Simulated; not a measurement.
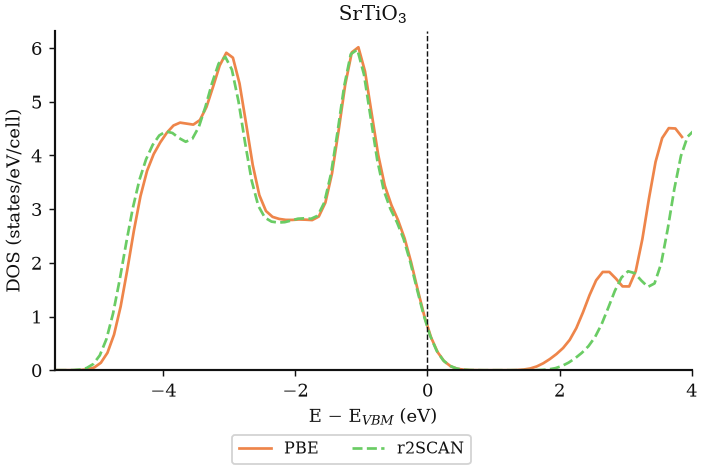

Total densities of states of SrTiO₃, space group P4mm (No. 99), 5 atoms in the cell, relaxed with r2SCAN (a = 3.904 Å, c = 3.923 Å (tetragonal axes)), by two methods on the same cell. The DOS curves are built from the levels of the k mesh with Gaussians 0.55 eV wide, which also blur the band edges; ripples of that width can come from the mesh. Each is counted from its own valence-band top.

### How do the methods compare?

PBE gives a gap of 1.90 eV and r2SCAN gives a gap of 2.28 eV.

Settings. PBE: built-in PAW set, no spin polarisation, no spin-orbit coupling, 6×6×6 k mesh, 420 eV cutoff, Fermi-Dirac smearing of 0.02 eV. r2SCAN: built-in PAW set, no spin polarisation, no spin-orbit coupling, 6×6×6 k mesh, 500 eV cutoff, fixed occupations.

Gaps are the smallest over all k points computed. The cell is at 0 GPa in r2SCAN and 4 GPa in PBE. LDA, GGA and most meta-GGA functionals understate gaps. The cell was built by a generator and needn't be a form met in nature. r2SCAN: the PAW data sets were made with another functional.

Wall-clock times with 5 atoms in the input: PBE band structure, 5.2 s; r2SCAN single point, 7.5 s. They ran on 2 threads of AMD EPYC 7R13 (Zen 3). Each time covers all that its run computed. The hosts were shared with other jobs. The program was a development build.
